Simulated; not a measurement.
MgZn2O3

```xyz
24
Lattice="9.6564 0.0000 0.0000 0.0000 -5.5759 0.0000 0.0000 0.0000 -5.1431" Properties=species:S:1:pos:R:3 pbc="T T T"
Mg    0.0000   -1.8467   -2.5683
Mg    4.8282   -4.6347   -2.5683
Mg    0.0000   -3.7292   -5.1398
Mg    4.8282   -0.9412   -5.1398
Zn    3.2203   -3.7275   -0.0102
Zn    8.0485   -0.9395   -0.0102
Zn    3.2203   -1.8484   -2.5817
Zn    8.0485   -4.6364   -2.5817
Zn    1.6079   -4.6364   -2.5817
Zn    6.4361   -1.8484   -2.5817
Zn    1.6079   -0.9395   -0.0102
Zn    6.4361   -3.7275   -0.0102
O     3.2308   -3.7154   -3.1799
O     8.0590   -0.9274   -3.1799
O     3.2308   -1.8605   -0.6084
O     8.0590   -4.6485   -0.6084
O     1.5974   -4.6485   -0.6084
O     6.4256   -1.8605   -0.6084
O     1.5974   -0.9274   -3.1799
O     6.4256   -3.7154   -3.1799
O     0.0000   -1.8862   -0.6177
O     4.8282   -4.6742   -0.6177
O     0.0000   -3.6897   -3.1892
O     4.8282   -0.9017   -3.1892
```

Space group Cmc2₁; a generated structure, not necessarily the stable one; changed on purpose from its base cell (volume × 0.94, shape and atoms relaxed); computed pressure about 9 GPa in this cell.

Method: DFT PBE, scalar-relativistic, plane waves, PAW.

Core electrons are frozen (PAW), and the valence fields are smoothed inside the atomic spheres.

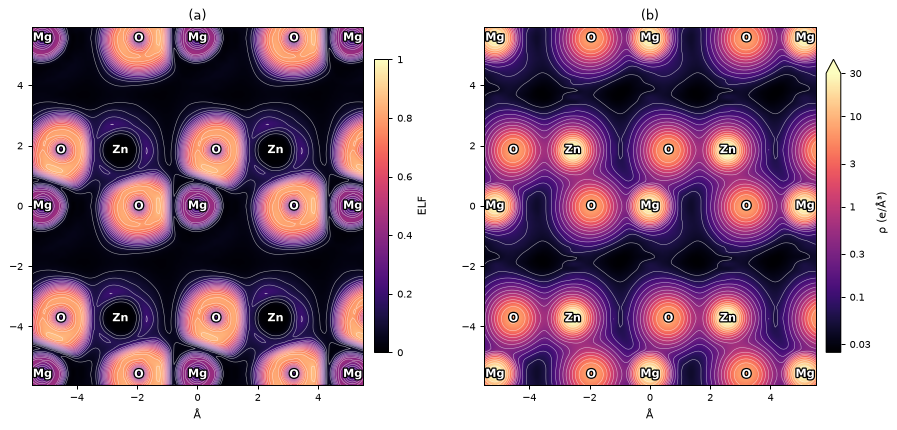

Figure 1. (a) ELF; (b) valence pseudo-density on the (110) plane of the conventional cell.

Q: What do the fields say about this system?

A: Atoms in the plane: Mg, Zn and O.
Mg–O (1.94 Å): the density is about 0.49 e/Å³ at the midpoint; the ELF peaks at about 0.85 in the valence shell of O, 0.7 Å from its nucleus, and is about 0.35 at the midpoint; an ionic contact with no shared pair.
Zn–O (1.97 Å): ρ is about 0.62 e/Å³ halfway; the ELF peaks at about 0.85 in the valence shell of O, 0.6 Å from its nucleus, and is about 0.25 at the midpoint; no localised pair shows between them.
Between the atoms the lowest density in this plane is 0.02 e/Å³.

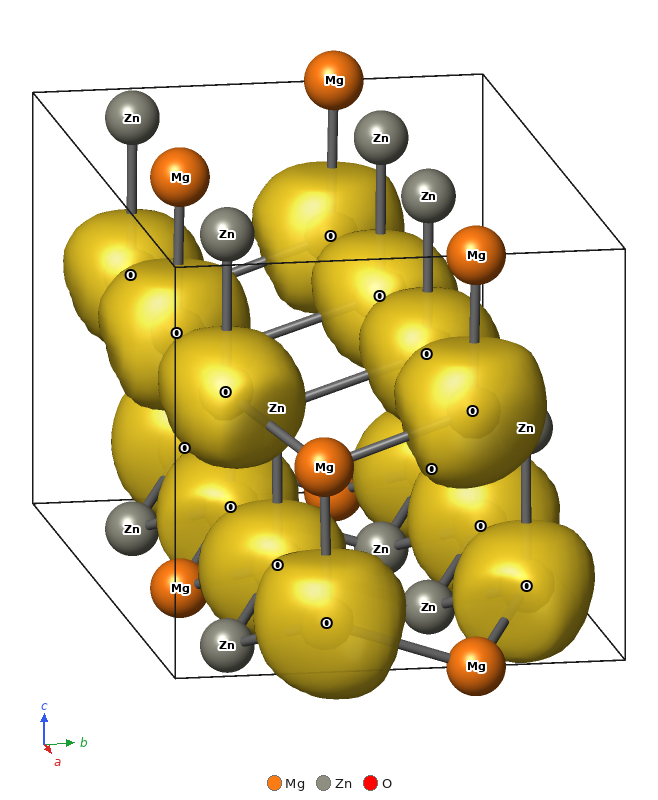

Figure 2. Isosurface of the electron localisation function at 0.65 (yellow), seen slightly off an axis. Only the valence region is drawn (cores and ρ < 0.01 e/Å³ removed). Sticks mark near contacts.

Q: What do the ELF domains correspond to?

A: The surface consists of twelve regions wrapped around O (the valence shell of each), counted in one cell of 24 atoms. Any copies at cell faces, edges or corners count once. Profiles from the grid: Zn–O (1.96 Å): the ELF peaks at about 0.85 in the valence shell of O, 0.6 Å from its nucleus, and is about 0.25 at the midpoint: no localised pair shows between them.

Q: Metal or insulator at this level of theory?

A: It is gapped, with a Kohn–Sham gap of 1.8 eV on the k-point mesh, an upper bound to the gap of this method.

Run time: the PBE fixed-volume relaxation behind this (12 atoms in its input) needed 3.9 min of wall time on one thread of Intel Xeon Platinum 8259CL (Skylake/Cascade Lake), with a peak memory of 0.67 GiB. Launch command: `dft run input.yaml --threads 1 --pin off --max-ram 2560MiB --backend cpu --events-out ev --progress --plain --runs-dir out`. The host was shared, so the time is rough. The program was a development build.
